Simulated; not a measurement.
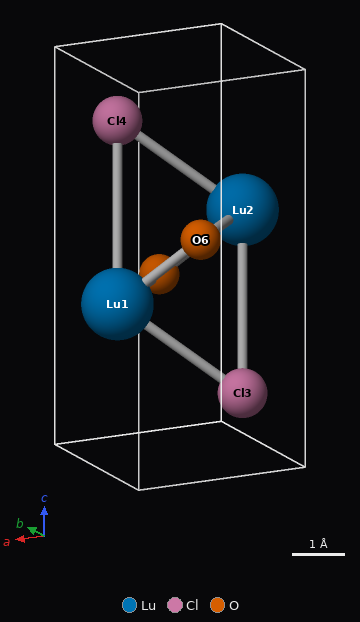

Figure 1. The structure as given in the input (ball-and-stick view of the cell of the calculation, seen at an oblique angle; atoms are numbered from 1 in the order of the input).

# LuClO: a changed input and its effect

System: LuClO (P4/nmm, 6 atoms in the cell).
Method of run A: DFT with PBE, PAW plane waves, no spin polarisation.

The structure is a generated one, with these elements put on the sites of a known structure type; it need not be a known phase. Text and figures count atoms from 1; the logs count them from 0 in places.

### The input, run A
```yaml
crystal:
  lattice:
    - [3.627312, 0.0, 0.0]
    - [0.0, 3.627312, 0.0]
    - [0.0, 0.0, 8.049346]
  atoms:
    - { symbol: Lu, position: [0.75, 0.75, 0.36724] }
    - { symbol: Lu, position: [0.25, 0.25, 0.63276] }
    - { symbol: Cl, position: [0.25, 0.25, 0.1718] }
    - { symbol: Cl, position: [0.75, 0.75, 0.8282] }
    - { symbol: O, position: [0.75, 0.25, 0.5] }
    - { symbol: O, position: [0.25, 0.75, 0.5] }
  symmetry: { tolerance: 0.0003 }
kpoints:
  mp_grid: { grid: [5, 5, 3], shift: [0, 0, 0] }
magnetization:
  spin_polarized: false
scf:
  occupations: { method: fermi_dirac }
hamiltonian:
  pseudopotentials: { kind: paw }
  xc: pbe
basis:
  ecutwfc: 420
output:
  forces: true
  stress: true
  eigenvalues: true
```

Command:
```bash
dft run input.yaml --threads 1 --pin off --max-ram 2560MiB --backend cpu --events-out ev --progress --plain --runs-dir out
```

Hardware: 1 thread of Arm Neoverse V1, 24 GiB of memory available, shared host.

### Output, shortened to warnings, some set-up lines, iterations and results (run A)
```
Basis set: ecut = 420 eV, 2051 PW (Γ), exchange–correlation on 50×50×108 points (8 copies of the dense FFT grid, shifted against one another)
Symmetry: 16 space group operations
k-points: 12 of 75
Initial density: superposition of atomic densities (neutral atoms: chi_scale 0, normalization atom), corrected by the library's trained network
[...]
SCF iter   1: F=—  HF=-32771.110580 eV  |F-HF|=—  |Δ(HF+E_count)|=         —  Δρ=3.49e-3  dr2=2.09e-3  ethr=1.77e-3  ⟨swp⟩=7.1  Hψ=2582  notcnv=0
SCF iter   2: F=—  HF=-32771.104400 eV  |F-HF|=—  |Δ(HF+E_count)|=   6.18e-3  Δρ=1.91e-3  dr2=6.82e-4  ethr=2.75e-6  ⟨swp⟩=3.8  Hψ=1675  notcnv=0  defer=4
SCF iter   3: F=—  HF=-32771.104173 eV  |F-HF|=—  |Δ(HF+E_count)|=   2.28e-4  Δρ=4.52e-4  dr2=9.96e-5  ethr=8.97e-7  ⟨swp⟩=2.2  Hψ=1019  notcnv=0  defer=4
SCF iter   4: F=—  HF=-32771.104188 eV  |F-HF|=—  |Δ(HF+E_count)|=   1.49e-5  Δρ=2.23e-4  dr2=2.84e-5  ethr=1.31e-7  ⟨swp⟩=3.0  Hψ=1377  notcnv=0  defer=4
SCF iter   5: F=—  HF=-32771.104165 eV  |F-HF|=—  |Δ(HF+E_count)|=   2.30e-5  Δρ=1.14e-4  dr2=6.35e-6  ethr=3.74e-8  ⟨swp⟩=3.0  Hψ=1163  notcnv=0  defer=4
SCF iter   6: F=—  HF=-32771.104153 eV  |F-HF|=—  |Δ(HF+E_count)|=   1.17e-5  Δρ=7.05e-5  dr2=2.87e-6  ethr=8.36e-9  ⟨swp⟩=2.0  Hψ=949  notcnv=0  defer=4
SCF iter   7: F=-32771.104154 eV  HF=-32771.104154 eV  |F-HF|=5.69e-8  |Δ(HF+E_count)|=   8.23e-7  Δρ=9.59e-6  dr2=6.81e-8  ethr=1.32e-10  ⟨swp⟩=12.2  Hψ=4227  notcnv=0
SCF 1 converged in 7 iterations: F = -32771.104154 eV  dr2 = 6.81e-8
SCF converged after 7 iterations
Free energy (F): -32771.104154 eV
Harris-Foulkes:  -32771.104154 eV  (|F-HF|=5.69e-8)
Internal energy: -32771.104154 eV  (E = F + TS)
E sigma→0 (E₀):  -32771.104154 eV
Fermi energy:    10.898901 eV
--- Per-component energies (eV) ---
  E_band       = -89.611726
  E_kinetic    = 1525.256561
  E_local      = -21169.561735  (includes V_loc(G=0)·N_el)
  E_nonlocal   = 1308.329112
  E_hartree    = 9283.324200
  E_xc         = -804.766718
  E_vxc        = -957.838664  (∫ρ·V_xc dr)
  E_paw        = -16385.237558  (= ΣΔE_a)
  E_vpaw       = 637.565619  (= ΣTr[D̂ρ^β])
  E_aug_tail   = 0.005344  (compensation charges beyond the density's cutoff)
  E_ewald      = -6528.453359
  E_smearing   = -0.000000  (= −TS)
  E_closure    = 0.000000  (closes the sum)
  Σ components = -32771.104154   (vs F -32771.104154, Δ=0.00e0)
--- Forces (eV/Å), atoms counted from 1 ---
  atom   1  Lu     0.00000000     0.00000000    -2.52962239
  atom   2  Lu     0.00000000     0.00000000     2.52962239
  atom   3  Cl     0.00000000     0.00000000     0.20138251
  atom   4  Cl     0.00000000     0.00000000    -0.20138251
  atom   5  O     -0.00000000     0.00000000     0.00000000
  atom   6  O     -0.00000000     0.00000000    -0.00000000
  max |Σ_I F_I| component: 1.39e-16 eV/Å
--- Stress (GPa, compression-positive) ---
       11.602542       0.000000       0.000000
        0.000000      11.602542       0.000000
        0.000000       0.000000       7.688132
  P = ⅓ Tr σ = 10.2977 GPa (102.977 kbar)
```

The input of run B differs as follows (lines with − go, lines with + come):
```diff
-  mp_grid: { grid: [5, 5, 3], shift: [0, 0, 0] }
+  mp_grid: { grid: [3, 3, 2], shift: [0, 0, 0] }
-  spin_polarized: false
+  spin_polarized: true
```

What does this change do to the results?

With the same functional and potentials, run B lies 9.3 meV per atom higher (other lines of the input change too). The pressure goes from 10.30 to 10.50 GPa. With spin allowed, the absolute moment of the cell comes to 0.00 μB. No starting moments were typed, and other magnetic orders weren't tried. The SCF takes 12 iterations against 7. The irreducible k-points go from 12 to 6. The two runs start from different initial densities, which also moves the count.

### Output, shortened to warnings, some set-up lines, iterations and results (run B)
```
Basis set: ecut = 420 eV, 2051 PW (Γ), exchange–correlation on 50×50×108 points (8 copies of the dense FFT grid, shifted against one another)
Symmetry: 16 space group operations
k-points: 6 of 18
Initial density: superposition of atomic densities (chi_scale 0.1, normalization cell, long waves kept (reshape's long-wave potential 0.42 eV rms))
[...]
SCF iter   1: F=—  HF=-32778.639488 eV  |F-HF|=—  |Δ(HF+E_count)|=         —  Δρ=5.19e-2 (↑5.19e-2 ↓5.19e-2)  dr2=3.71e1  dr2_m=0.00e0  M=0.000 μB ∫|m|=0.000 μB  β_m=0.30  …
SCF iter   2: F=—  HF=-32773.347879 eV  |F-HF|=—  |Δ(HF+E_count)|=    5.29e0  Δρ=2.55e-2 (↑2.55e-2 ↓2.55e-2)  dr2=7.61e0  dr2_m=0.00e0  M=0.000 μB ∫|m|=0.000 μB  β_m=0.40  …
SCF iter   3: F=—  HF=-32771.532120 eV  |F-HF|=—  |Δ(HF+E_count)|=    1.82e0  Δρ=1.25e-2 (↑1.25e-2 ↓1.25e-2)  dr2=1.61e0  dr2_m=0.00e0  M=0.000 μB ∫|m|=0.000 μB  β_m=0.47  …
SCF iter   4: F=—  HF=-32771.060831 eV  |F-HF|=—  |Δ(HF+E_count)|=   4.71e-1  Δρ=5.49e-3 (↑5.49e-3 ↓5.49e-3)  dr2=2.20e-1  dr2_m=0.00e0  M=0.000 μB ∫|m|=0.000 μB  β_m=0.60  …
SCF iter   5: F=—  HF=-32771.063976 eV  |F-HF|=—  |Δ(HF+E_count)|=   3.15e-3  Δρ=2.46e-3 (↑2.46e-3 ↓2.46e-3)  dr2=2.62e-2  dr2_m=0.00e0  M=0.000 μB ∫|m|=0.000 μB  β_m=0.63  …
SCF iter   6: F=—  HF=-32771.047532 eV  |F-HF|=—  |Δ(HF+E_count)|=   1.64e-2  Δρ=9.82e-4 (↑9.82e-4 ↓9.82e-4)  dr2=5.35e-3  dr2_m=0.00e0  M=0.000 μB ∫|m|=0.000 μB  β_m=0.78  …
SCF iter   7: F=—  HF=-32771.047693 eV  |F-HF|=—  |Δ(HF+E_count)|=   1.61e-4  Δρ=3.00e-4 (↑3.00e-4 ↓3.00e-4)  dr2=3.48e-4  dr2_m=0.00e0  M=0.000 μB ∫|m|=0.000 μB  β_m=0.89  …
SCF iter   8: F=—  HF=-32771.048047 eV  |F-HF|=—  |Δ(HF+E_count)|=   3.54e-4  Δρ=1.38e-4 (↑1.38e-4 ↓1.38e-4)  dr2=6.77e-5  dr2_m=0.00e0  M=0.000 μB ∫|m|=0.000 μB  β_m=0.92  …
SCF iter   9: F=—  HF=-32771.048101 eV  |F-HF|=—  |Δ(HF+E_count)|=   5.37e-5  Δρ=9.19e-5 (↑9.19e-5 ↓9.19e-5)  dr2=3.81e-5  dr2_m=0.00e0  M=0.000 μB ∫|m|=0.000 μB  β_m=0.76  …
SCF iter  10: F=—  HF=-32771.048087 eV  |F-HF|=—  |Δ(HF+E_count)|=   1.41e-5  Δρ=2.16e-5 (↑2.16e-5 ↓2.16e-5)  dr2=5.43e-6  dr2_m=0.00e0  M=0.000 μB ∫|m|=0.000 μB  β_m=0.88  …
SCF iter  11: F=—  HF=-32771.048086 eV  |F-HF|=—  |Δ(HF+E_count)|=   5.56e-7  Δρ=5.92e-6 (↑5.92e-6 ↓5.92e-6)  dr2=2.18e-7  dr2_m=0.00e0  M=0.000 μB ∫|m|=0.000 μB  β_m=0.94  …
SCF iter  12: F=-32771.048087 eV  HF=-32771.048087 eV  |F-HF|=5.30e-9  |Δ(HF+E_count)|=   1.95e-7  Δρ=1.17e-6 (↑1.17e-6 ↓1.17e-6)  dr2=6.11e-9  dr2_m=0.00e0  M=0.000 μB …
SCF 1 converged in 12 iterations: F = -32771.048087 eV  dr2 = 6.11e-9
SCF converged after 12 iterations
Magnetization: 0.0000 μB (38.0000 up, 38.0000 down)
Absolute magnetization: 0.0000 μB (∫|ρ↑−ρ↓|)
Spin contamination: 0.0000 ħ² per cell (⟨S²⟩ above its minimum at these occupations)
Per-site moments (μB) at R_I (Å): [(0.0, 0.8683414699925867), (0.0, 0.8683414699925867), (0.0, 1.2411755346346458), (0.0, 1.2411755346346458), (0.0, 0.8683414699925867), (0.0, 0.8683414699925867)]
Free energy (F): -32771.048087 eV
Harris-Foulkes:  -32771.048087 eV  (|F-HF|=5.30e-9)
Internal energy: -32771.048087 eV  (E = F + TS)
E sigma→0 (E₀):  -32771.048087 eV
Fermi energy:    10.869517 eV
--- Per-component energies (eV) ---
  E_band       = -89.517648
  E_kinetic    = 1525.555271
  E_local      = -21169.735599  (includes V_loc(G=0)·N_el)
  E_nonlocal   = 1308.333626
  E_hartree    = 9283.335707
  E_xc         = -804.820613
  E_vxc        = -957.907986  (∫ρ·V_xc dr)
  E_paw        = -16385.268465  (= ΣΔE_a)
  E_vpaw       = 637.559017  (= ΣTr[D̂ρ^β])
  E_aug_tail   = 0.005346  (compensation charges beyond the density's cutoff)
  E_ewald      = -6528.453359
  E_smearing   = -0.000000  (= −TS)
  E_closure    = 0.000000  (closes the sum)
  Σ components = -32771.048087   (vs F -32771.048087, Δ=0.00e0)
--- Forces (eV/Å), atoms counted from 1 ---
  atom   1  Lu     0.00000000     0.00000000    -2.54651473
  atom   2  Lu     0.00000000     0.00000000     2.54651473
  atom   3  Cl     0.00000000     0.00000000     0.19277115
  atom   4  Cl     0.00000000     0.00000000    -0.19277115
  atom   5  O      0.00000000     0.00000000    -0.00000000
  atom   6  O      0.00000000     0.00000000    -0.00000000
  max |Σ_I F_I| component: 5.55e-17 eV/Å
--- Stress (GPa, compression-positive) ---
       11.894290       0.000000       0.000000
        0.000000      11.894290       0.000000
        0.000000       0.000000       7.715156
  P = ⅓ Tr σ = 10.5012 GPa (105.012 kbar)
```

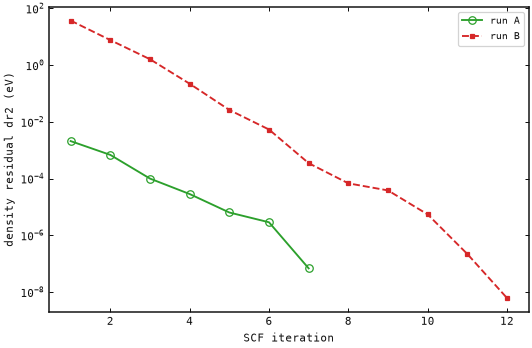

Figure 2. Convergence of the two runs: density residual dr2 against the SCF iteration. Run A takes 7 iterations in all, and run B takes 12.

### The two runs side by side

```csv
quantity,run A,run B
outcome,converged,converged
free energy per atom (eV),−5461.8507,−5461.8413
gap on the mesh (eV),5.07,5.06
pressure (GPa),10.30,10.50
largest force (eV/Å),2.530,2.547
SCF iterations,7,12
irreducible k-points,12,6
plane waves at Γ,2051,2051
net moment of the cell (μB),–,0.00
absolute moment of the cell (μB),–,0.00
wall time (shared host),4.7 s,4 s
```

For run A: The cell is under a pressure of 10.3 GPa at this level, so it is not at its equilibrium volume. For run B: These settings are looser than, or depart from, a standard set-up, so the numbers are not reference values for this system. Warnings: spin is on but no starting moments are given.
